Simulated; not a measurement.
## Geometry relaxation of BN (part 1 of 2)

BN (slab, 4 atoms in the cell), computed with DFT PBE+D3(BJ), scalar-relativistic, plane waves, PAW, PAW set soft_1, no spin polarisation.

The input holds or restrains some coordinates. Forces given for the steps count only the free coordinates. Figures and captions count atoms from 1; the log counts them from 0 in places.

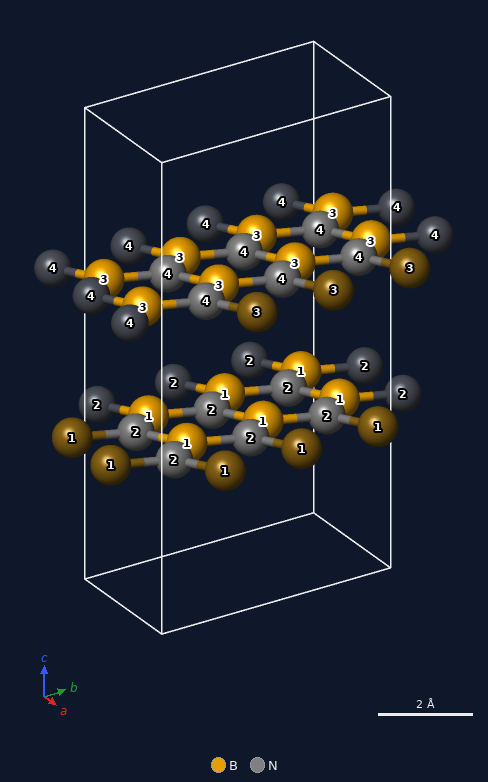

**Figure 1.** The structure as given in the input (ball-and-stick view of the 2 × 3 repeat of the cell, with the vacuum cut short, seen slightly off an axis; neighbours outside the cell are drawn fainter; atoms are numbered from 1 in the order of the input). An atom can appear more than once, as a periodic image. Near neighbours in the periodic cell (some may lie outside the picture): B has 3 N at 1.45 Å; N has 3 B at 1.45 Å.

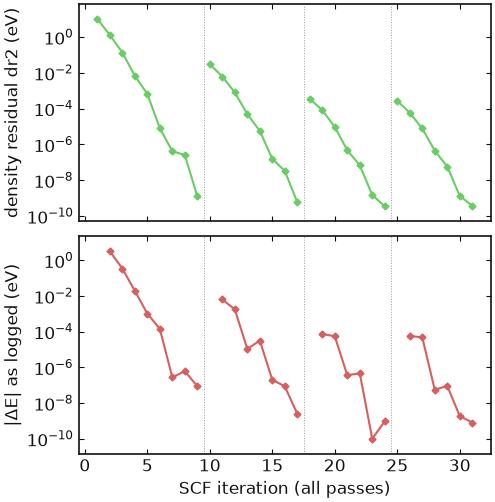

**Figure 2.** Convergence of the self-consistent field: density residual dr2 and size of the energy change against the SCF iteration. The dotted lines part the SCF passes of the relaxation: geometry steps, rejected trials and re-solves on a re-selected basis. The passes take 9, 8, 7 and 7 iterations.

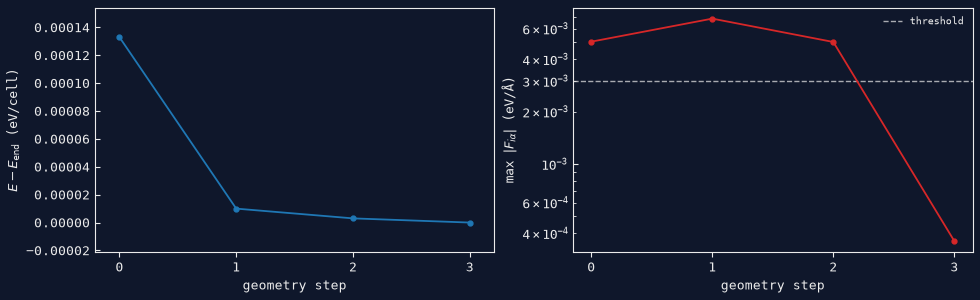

**Figure 3.** Progress of the restrained relaxation, step by step (the first geometry is step 0 here and step 1 in the log).

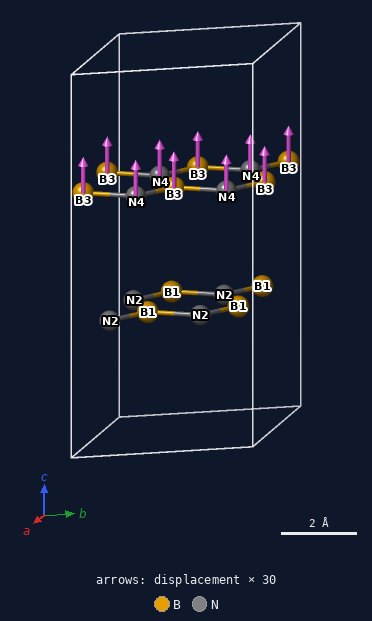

**Figure 4.** The starting structure with the displacements as pink arrows, magnified 30 times (ball-and-stick view of the 2 × 2 repeat of the cell, with the vacuum cut short, seen slightly off an axis). After 3 geometry steps the energy has fallen by 0.1 meV per cell of the calculation. The largest force component goes from 0.005 to 0.00036 eV/Å. The largest moves, 0.033 Å, are those of B3 and N4. Largest moves by element: B 0.033 Å, N 0.033 Å. The lattice vectors keep their values. (Atoms are counted from 1 in the order of the input.)

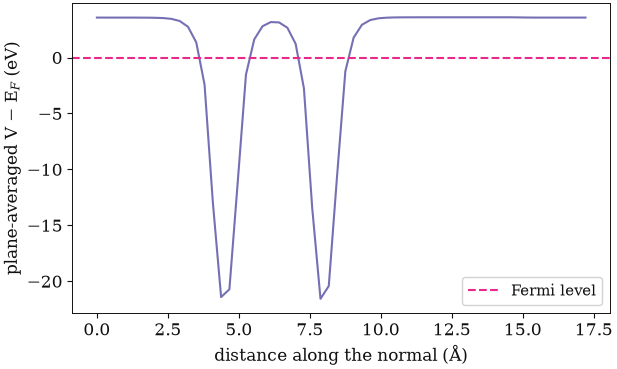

**Figure 5.** Plane average of the electrostatic potential energy of an electron across the cell, from the Fermi level. The vacuum level lies 3.60 eV above the Fermi level on the upper side and 3.57 eV on the lower.

The input that produced these results follows, with the program's output.

**Input**
```yaml
crystal:
  lattice:
    - [2.5081782805, 0.0, 0.0]
    - [-1.2540891402, 2.1721461081, 0.0]
    - [0.0, 0.0, 17.5]
  atoms:
    - { symbol: B, position: [0.3333333333, 0.6666666667, 0.2571428571] }
    - { symbol: "N", position: [0.6666666667, 0.3333333333, 0.2570907463] }
    - { symbol: B, position: [0.5, 1.0, 0.4544166232] }
    - { symbol: "N", position: [0.8333333333, 0.6666666667, 0.4544659224] }
basis:
  ecutwfc: 420
kpoints:
  mp_grid: { grid: [12, 12, 1] }
hamiltonian:
  xc: pbe
  pseudopotentials: { kind: paw, paw: { folder: soft_1 } }
  dispersion: d3bj
scf:
  occupations: { method: gaussian, width: 0.05 }
output:
  forces: true
  eigenvalues: true
relax:
  adjacent_minimum: "off"
  f_tol: 0.003
  max_steps: 20
  constraints: [{ site: 0 }, { sites: [1, 2, 3], fix: xy }]
efield:
  axis: 3
  dipole_correction: true
  ramp_width: 0.04
```

Launch command:
```bash
dft run input.yaml --threads 1 --pin off --max-ram 3072MiB --backend cpu --events-out ev --progress --plain --runs-dir out
```

**The program's output**
```
Engine: dft, aarch64-unknown-linux-gnu
Pseudopotentials: kind: paw
Pseudopotential: B, paw, valence charge 3, recommended cutoff 420 eV (normal), [file]
Pseudopotential: N, paw, valence charge 5, recommended cutoff 420 eV (normal), [file]
Functional definition: PBE
  parameter kappa = 0.804
  parameter beta = 0.06672455060314922
  exchange = pbe_x(kappa = kappa, mu = beta*pi^2/3)
  correlation = pbe_c(beta = beta)
Crystal: 4 atoms, lattice volume = 95.342 Å³
Basis set: ecut = 420 eV, 1877 PW (Γ), exchange–correlation on 36×36×240 points (8 copies of the dense FFT grid, shifted against one another)
Bands: 12, of which v1, the nominal top of the filled ones, is band 8 counted from 1 (7 counted from 0)
Symmetry: 2 space group operations
Space group: Cm (ITA 8), of the structure as read, at distance tolerance 4.6e-5 Å
k-points: 43 of 144 (time reversal used)
Non-local potential: B, projectors of the file, l = 0: 2, l = 1: 2, l = 2: 1
Non-local potential: N, projectors of the file, l = 0: 2, l = 1: 2, l = 2: 1
PAW form: soft (Blöchl's): semilocal exchange-correlation on the pseudo side does not see the compensation charge
PAW one-centre angular grid: B, 110 points (default); XC on 64 Gauss nodes
PAW one-centre angular grid: N, 110 points (default); XC on 64 Gauss nodes
Initial density: superposition of atomic densities (neutral atoms: chi_scale 0, normalization atom)
Initial wavefunctions: pseudopotential atomic-orbital guess
Functional: x = pbe(κ = 0.804, μ = 0.2195149727645171), c = pbe(β = 0.06672455060314922)
SCF iter   1: F=—  HF=-1088.839921 eV  |F-HF|=—  |Δ(HF+E_count)|=         —  Δρ=1.02e-1  dr2=1.02e1  ethr=3.10e-3  p=-0.000 e·Å  D=-4.47e-7 V/Å  ΔV_dip=0.00 eV  dr2_dipole=5.95e-7  V_vac-E_F(+/−)=8.28/8.28 eV  ⟨swp⟩=6.6  Hψ=3701  notcnv=0
efield: sawtooth ramp at fractional position 0.8358 (placed from the atoms, in the widest stretch of the axis that holds none; the zero of the levels goes with the place), width 0.0400; the density the first Hamiltonian is built on has a dipole p = -0.000 e·Å; the dipole correction subtracts the counter field D = -4.47e-7 V/Å, which shifts the + side's vacuum level by +0.00 eV against the − side's; the planar-averaged density in the ramp window peaks in size at 5.7e-7 e/Å³
preconditioner: auto → none  [insulator: Δε(μ)=6.105 eV  Ē_g=17.090 eV  σ=0.050 eV  W_gap=1.00  n_scr=10 (ndim 8)  ℏωp=15.2 eV  f_vac=0.567  D(μ)=0.00/eV (n_scr^D=0)  ε∞_Penn≈1.8]
SCF iter   2: F=—  HF=-1085.622322 eV  |F-HF|=—  |Δ(HF+E_count)|=    3.22e0  Δρ=4.91e-2  dr2=1.28e0  ethr=3.10e-3  p=-0.000 e·Å  D=-7.52e-4 V/Å  ΔV_dip=0.01 eV  dr2_dipole=1.46e-6  V_vac-E_F(+/−)=4.21/4.20 eV  ⟨swp⟩=4.0  Hψ=1840  notcnv=0
SCF iter   3: F=—  HF=-1085.278658 eV  |F-HF|=—  |Δ(HF+E_count)|=   3.44e-1  Δρ=1.60e-2  dr2=1.35e-1  ethr=3.10e-3  p=-0.001 e·Å  D=-1.70e-3 V/Å  ΔV_dip=0.03 eV  dr2_dipole=1.81e-7  V_vac-E_F(+/−)=4.19/4.16 eV  ⟨swp⟩=2.1  Hψ=1193  notcnv=0
SCF iter   4: F=—  HF=-1085.259234 eV  |F-HF|=—  |Δ(HF+E_count)|=   1.94e-2  Δρ=4.02e-3  dr2=6.77e-3  ethr=8.41e-4  p=-0.000 e·Å  D=-8.92e-4 V/Å  ΔV_dip=0.02 eV  dr2_dipole=1.01e-6  V_vac-E_F(+/−)=3.66/3.65 eV  ⟨swp⟩=3.9  Hψ=1190  notcnv=0
SCF iter   5: F=—  HF=-1085.260252 eV  |F-HF|=—  |Δ(HF+E_count)|=   1.02e-3  Δρ=5.43e-4  dr2=6.55e-4  ethr=4.23e-5  p=-0.002 e·Å  D=-2.88e-3 V/Å  ΔV_dip=0.05 eV  dr2_dipole=4.70e-6  V_vac-E_F(+/−)=3.66/3.61 eV  ⟨swp⟩=2.8  Hψ=921  notcnv=0
SCF iter   6: F=—  HF=-1085.260110 eV  |F-HF|=—  |Δ(HF+E_count)|=   1.43e-4  Δρ=1.14e-4  dr2=8.03e-6  ethr=4.09e-6  p=-0.001 e·Å  D=-1.39e-3 V/Å  ΔV_dip=0.02 eV  dr2_dipole=6.36e-8  V_vac-E_F(+/−)=3.60/3.58 eV  ⟨swp⟩=2.2  Hψ=717  notcnv=0
SCF iter   7: F=—  HF=-1085.260110 eV  |F-HF|=—  |Δ(HF+E_count)|=   2.74e-7  Δρ=3.69e-5  dr2=4.10e-7  ethr=5.02e-8  p=-0.001 e·Å  D=-1.62e-3 V/Å  ΔV_dip=0.03 eV  dr2_dipole=1.67e-8  V_vac-E_F(+/−)=3.61/3.58 eV  ⟨swp⟩=2.3  Hψ=871  notcnv=0
SCF iter   8: F=—  HF=-1085.260111 eV  |F-HF|=—  |Δ(HF+E_count)|=   6.09e-7  Δρ=9.72e-6  dr2=2.54e-7  ethr=1.41e-9  p=-0.001 e·Å  D=-1.36e-3 V/Å  ΔV_dip=0.02 eV  dr2_dipole=8.43e-8  V_vac-E_F(+/−)=3.61/3.58 eV  ⟨swp⟩=8.6  Hψ=3863  notcnv=0
SCF iter   9: F=-1085.260110 eV  HF=-1085.260110 eV  |F-HF|=5.83e-10  |Δ(HF+E_count)|=   8.62e-8  Δρ=1.75e-6  dr2=1.25e-9  ethr=1.41e-9  p=-0.001 e·Å  D=-1.54e-3 V/Å  ΔV_dip=0.03 eV  dr2_dipole=2.35e-12  V_vac-E_F(+/−)=3.61/3.58 eV  ⟨swp⟩=6.0  Hψ=2295  notcnv=0
SCF 1 converged in 9 iterations: F = -1085.260110 eV  dr2 = 1.25e-9
  greatest PAW one-centre occupation: 0.799 electrons in one spin orbital (limit 2), on the N atom at site 1 (counted from 0), in its partial waves of l = 0
relax step   1: F+E_penalty+E_count = -1085.26011046 eV  Δ(F+E_penalty+E_count) = +0.000e0 eV  max|allowed force component| = 5.049e-3 eV/Å  Δτ_max = 0.0000 Å  (9 SCF iters, dr2 threshold 2.25e-7 eV, accepted)
Initial density: handed on by an earlier stage of this run
Initial wavefunctions: those handed on with the density
iter 1 solved again at ethr=1.86e-4 eV; its pass at ethr=3.10e-3 eV (dr2=2.98e-2 eV) is discarded
SCF iter   1: F=—  HF=-1085.268392 eV  |F-HF|=—  |Δ(HF+E_count)|=         —  Δρ=5.45e-3  dr2=2.95e-2  ethr=1.86e-4  p=-0.001 e·Å  D=-1.54e-3 V/Å  ΔV_dip=0.03 eV  dr2_dipole=8.66e-4  V_vac-E_F(+/−)=3.60/3.57 eV  ⟨swp⟩=2.0  Hψ=2744  notcnv=0
efield: sawtooth ramp at fractional position 0.8358 (handed on by an earlier solve), width 0.0400; the density the first Hamiltonian is built on has a dipole p = -0.001 e·Å; the dipole correction subtracts the counter field D = -1.54e-3 V/Å, which shifts the + side's vacuum level by +0.03 eV against the − side's; the planar-averaged density in the ramp window peaks in size at 3.0e-6 e/Å³
preconditioner: auto → none  [insulator: Δε(μ)=4.258 eV  Ē_g=14.800 eV  σ=0.050 eV  W_gap=1.00  n_scr=10 (ndim 8)  ℏωp=15.2 eV  f_vac=0.592  D(μ)=0.00/eV (n_scr^D=0)  ε∞_Penn≈2.1]
SCF iter   2: F=—  HF=-1085.262032 eV  |F-HF|=—  |Δ(HF+E_count)|=   6.36e-3  Δρ=1.77e-3  dr2=6.15e-3  ethr=1.84e-4  p=-0.016 e·Å  D=-3.02e-2 V/Å  ΔV_dip=0.53 eV  dr2_dipole=1.20e-3  V_vac-E_F(+/−)=3.98/3.45 eV  ⟨swp⟩=3.5  Hψ=1163  notcnv=0
SCF iter   3: F=—  HF=-1085.260275 eV  |F-HF|=—  |Δ(HF+E_count)|=   1.76e-3  Δρ=1.32e-3  dr2=7.88e-4  ethr=3.84e-5  p=-0.003 e·Å  D=-5.51e-3 V/Å  ΔV_dip=0.10 eV  dr2_dipole=2.06e-8  V_vac-E_F(+/−)=3.66/3.57 eV  ⟨swp⟩=2.6  Hψ=1146  notcnv=0
SCF iter   4: F=—  HF=-1085.260265 eV  |F-HF|=—  |Δ(HF+E_count)|=   1.07e-5  Δρ=3.17e-4  dr2=4.91e-5  ethr=4.93e-6  p=-0.002 e·Å  D=-2.95e-3 V/Å  ΔV_dip=0.05 eV  dr2_dipole=2.56e-6  V_vac-E_F(+/−)=3.61/3.56 eV  ⟨swp⟩=2.3  Hψ=864  notcnv=0
SCF iter   5: F=—  HF=-1085.260233 eV  |F-HF|=—  |Δ(HF+E_count)|=   3.15e-5  Δρ=8.65e-5  dr2=5.64e-6  ethr=3.07e-7  p=-0.000 e·Å  D=-7.92e-4 V/Å  ΔV_dip=0.01 eV  dr2_dipole=7.40e-7  V_vac-E_F(+/−)=3.60/3.58 eV  ⟨swp⟩=2.2  Hψ=742  notcnv=0
SCF iter   6: F=—  HF=-1085.260233 eV  |F-HF|=—  |Δ(HF+E_count)|=   1.98e-7  Δρ=1.56e-5  dr2=1.55e-7  ethr=3.53e-8  p=-0.001 e·Å  D=-1.32e-3 V/Å  ΔV_dip=0.02 eV  dr2_dipole=3.23e-10  V_vac-E_F(+/−)=3.60/3.58 eV  ⟨swp⟩=2.1  Hψ=707  notcnv=0
SCF iter   7: F=—  HF=-1085.260233 eV  |F-HF|=—  |Δ(HF+E_count)|=   8.57e-8  Δρ=6.11e-6  dr2=3.25e-8  ethr=9.71e-10  p=-0.001 e·Å  D=-1.30e-3 V/Å  ΔV_dip=0.02 eV  dr2_dipole=9.72e-10  V_vac-E_F(+/−)=3.60/3.58 eV  ⟨swp⟩=2.0  Hψ=837  notcnv=0
SCF iter   8: F=-1085.260233 eV  HF=-1085.260233 eV  |F-HF|=1.36e-10  |Δ(HF+E_count)|=   2.48e-9  Δρ=7.34e-7  dr2=5.92e-10  ethr=5.62e-11  p=-0.001 e·Å  D=-1.32e-3 V/Å  ΔV_dip=0.02 eV  dr2_dipole=2.84e-11  V_vac-E_F(+/−)=3.60/3.58 eV  ⟨swp⟩=7.0  Hψ=2917  notcnv=0
SCF 2 converged in 8 iterations: F = -1085.260233 eV  dr2 = 5.92e-10
```

Run time: the PBE+D3(BJ) relaxation behind this (4 atoms in its input) took 26 s of wall time on one thread of Arm Neoverse V1, with a peak memory of 0.36 GiB. The host was shared, and the program was a development build.
